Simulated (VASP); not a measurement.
**Geometry relaxation, with input and output: Ru (part 4 of 4)**

The same run, continued: Ru (3 atoms in the cell); Kohn-Sham DFT of a periodic cell, revPBE, VASP PAW PBE potentials, recommended, no spin polarisation (VASP 6.6.1); cutoff 600 eV, 9×9×12 k-mesh, fermi-dirac of 0.1 eV. The structure was built on a prototype by a generator; it need not be a known phase.

Geometry of the input (Å; fractional positions):
```
4.2469  0.0000  0.0000
-2.1235  3.6779  0.0000
0.0000  0.0000  2.6034
Ru 0.0000  0.0000  0.0000
Ru 0.3333  0.6667  0.5000
Ru 0.6667  0.3333  0.5000
```

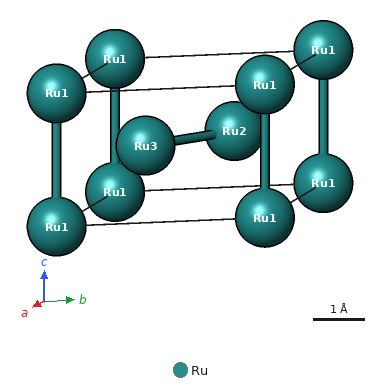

Figure 1. The geometry at step 7 of the log (ball-and-stick view of the cell of the calculation, seen slightly off an axis; atoms are numbered from 1 in the order of the input).

**Trajectory as extended XYZ, continued**
```
3
Lattice="4.2836 0.0000 0.0000 -2.1418 3.7097 -0.0000 -0.0000 0.0000 2.6925" Properties=species:S:1:pos:R:3:forces:R:3 step=6 energy=-25.47911
Ru   -2.1418    3.7097    2.6925    0.0000   0.0000   0.0000
Ru    0.0000    2.4731    1.3463    0.0000   0.0000   0.0000
Ru    2.1418    1.2366    1.3463    0.0000   0.0000   0.0000
3
Lattice="4.2853 0.0000 0.0000 -2.1427 3.7112 -0.0000 -0.0000 0.0000 2.6930" Properties=species:S:1:pos:R:3:forces:R:3 step=7 energy=-25.47919
Ru    4.2853    0.0000    0.0000    0.0000   0.0000   0.0000
Ru    0.0000    2.4741    1.3465    0.0000   0.0000   0.0000
Ru    2.1427    1.2371    1.3465    0.0000   0.0000   0.0000
3
Lattice="4.2842 0.0000 0.0000 -2.1421 3.7102 -0.0000 -0.0000 0.0000 2.6927" Properties=species:S:1:pos:R:3:forces:R:3 step=8 energy=-25.47911
Ru   -2.1421    3.7102    2.6927    0.0000   0.0000   0.0000
Ru    0.0000    2.4735    1.3464    0.0000   0.0000   0.0000
Ru    2.1421    1.2367    1.3464    0.0000   0.0000   0.0000
```

**Key numbers**

- outcome: converged
- space group (tolerance 0.01 Å): P6/mmm (191)
- electrons treated: 42
- free energy: −25.4791 eV
- Fermi energy: 12.196 eV
- gap on the k-point mesh: none (metallic)
- pressure: −0.01 GPa
- final volume: 42.80 Å³
- largest force (length of the vector) at the end: under 0.001 eV/Å
- final cell: a = 4.284 Å, b = 4.284 Å, c = 2.693 Å, α = 90.00°, β = 90.00°, γ = 120.00°
- hardware: 1 thread of Intel Xeon (Granite Rapids), 192 GiB of memory available, shared host
- wall time: 3.6 min
- peak memory: 0.24 GiB

**Remarks**

The volume changed by more than 5 % on the plane waves of the start, so the result carries a basis error; a second relaxation from the end is advised.
